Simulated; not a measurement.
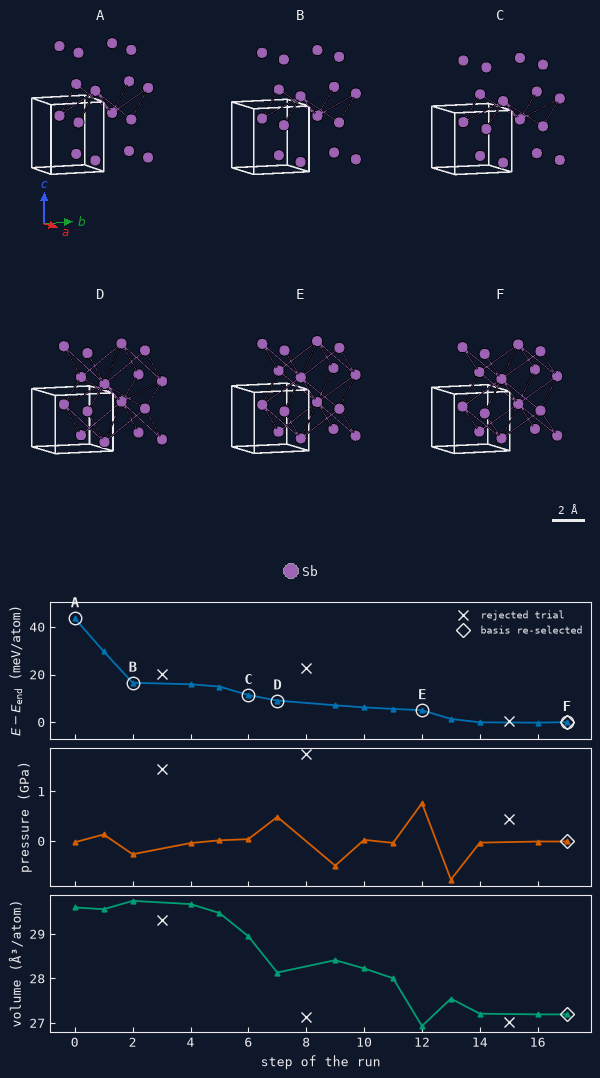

Frames of a relaxation of solid Sb (a generated structure, set up in Cmme), marked on the history of the run. The picture is a ball-and-stick view of the cell of the calculation, repeated 2 × 2 × 2 with one cell outlined, seen slightly off an axis.

Computed with an electronic-structure code, DFT PBE, scalar-relativistic, plane waves, PAW. Set-up: plane-wave cutoff 420 eV; k-point mesh 16 × 16 × 12; occupations gaussian; smearing width 0.1 eV; no spin polarisation; cell and atoms relaxed; force threshold 0.01 eV/Å; at most 80 steps.

What happens along the run?

Answer. Over 13 accepted moves (17 points after the start) the energy falls by 43.6 meV per atom. The largest force component goes from 0.08 to 0.00035 eV/Å. Pressure: −0.02 GPa at the start and −0.01 GPa at the end. The line search rejected the trial steps at points 3, 8, 15 of the run, counted from 0. At 1 point the geometry stayed and the basis and grid were re-selected for the new cell (energy shift of 0.2 meV per atom at most each time). The largest moves relative to the cell, 0.22 Å, are those of Sb atoms. The drawn cell changes as follows: a = b 3.661 → 3.793 Å (+3.6 %), c 4.435 → 3.780 Å (−14.7 %), γ 95.1° → 90.0°; the volume changes by −8.1 %. Some distances before and after: Sb–Sb 3.836 → 3.282 Å, Sb–Sb 3.678 → 3.281 Å, Sb–Sb 3.005 → 3.280 Å, Sb–Sb 3.196 → 3.281 Å. Bond angles that change, for instance: Sb–Sb–Sb 115.3° → 109.7°. The space group (tolerance 0.01 Å) goes from Cmme (No. 67) to I4/mmm (No. 139). Cost: 9.5 min on 1 thread of Arm Neoverse V2, with other jobs on the host, peak memory 0.72 GiB. Energy changes below include the shifts from bases selected anew. From step 0 to 2: Sb atoms move most (0.04 Å), volume +0.5 %, energy −27.1 meV per atom. From step 2 to 6: volume −2.7 %, energy −5.2 meV per atom. From step 6 to 7: Sb atoms move most (0.02 Å), volume −2.8 %, energy −2.3 meV per atom. From step 7 to 12: Sb atoms move most (0.19 Å), volume −4.3 %, energy −4.1 meV per atom. From step 12 to 17: Sb atoms move most (0.03 Å), volume +1.0 %, energy −5.0 meV per atom.

```csv
step,"E − E(0), meV/atom","largest force component, eV/Å","pressure, GPa","volume, Å³/atom",note
0,0.00,0.0797,-0.02,29.595,
1,-13.91,0.0476,0.13,29.555,
2,-27.08,0.0390,-0.26,29.743,
3,-23.37,0.1986,1.45,29.303,rejected
4,-27.70,0.0012,-0.04,29.671,
5,-28.67,0.0275,0.02,29.470,
6,-32.24,0.0607,0.04,28.947,
7,-34.54,0.0549,0.49,28.133,
8,-20.92,0.0179,1.74,27.126,rejected
9,-36.54,0.0373,-0.49,28.411,
10,-37.41,0.0178,0.03,28.226,
11,-38.05,0.0081,-0.04,28.005,
12,-38.62,0.0254,0.76,26.931,
13,-42.27,0.0051,-0.77,27.547,
14,-43.68,0.0008,-0.03,27.209,
15,-43.26,0.0276,0.44,27.012,rejected
16,-43.84,0.0004,-0.01,27.194,
17,-43.61,0.0004,-0.01,27.194,"same geometry, new basis"
```
